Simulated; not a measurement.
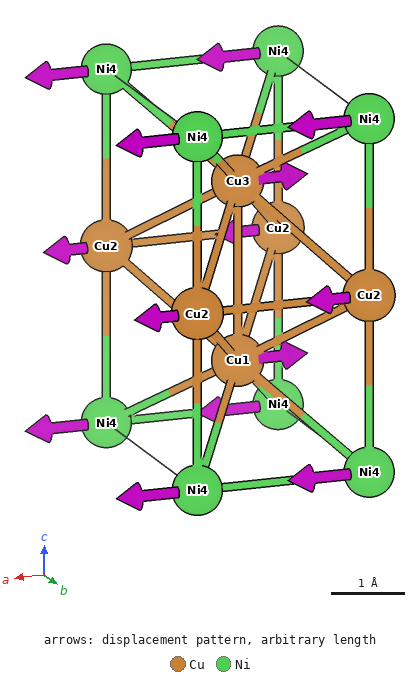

One vibrational mode of crystalline Cu3Ni (a generated structure) at the zone centre. Displacements are drawn as purple arrows; their common scale and sign are arbitrary. The picture is a ball-and-stick view of the cell of the calculation, seen from a free direction.

All numbers below come from DFT PBE, scalar-relativistic, plane waves, PAW. Set-up: plane-wave cutoff 420 eV; k-point mesh 20 × 14 × 10; occupations fermi dirac; smearing width 0.15 eV; no spin polarisation.

The frequencies depend somewhat on the k-mesh and the smearing.

Question: Describe the mode and give its frequency.

Answer: This is the B₃u mode at 22.7 meV, optical level 5 of 9, counted from below, infrared-active by symmetry. The Ni and Cu (1c) sublattices move against the Cu (2t) sublattice, along a; the kinetic energy is shared as Cu 66 %, Ni 34 %. In this calculation the crystal has no gap, so free carriers would screen its infrared response.

The PBE phonon run behind this took 17 min (wall time) on one thread of AMD EPYC 9R45 (Zen 5), with a peak memory of 1.5 GiB. Command: `dft run input.yaml --threads 1 --pin off --max-ram 2560MiB --backend cpu --events-out ev --progress --plain --runs-dir out`. The host was shared with other jobs. The program was a development build.
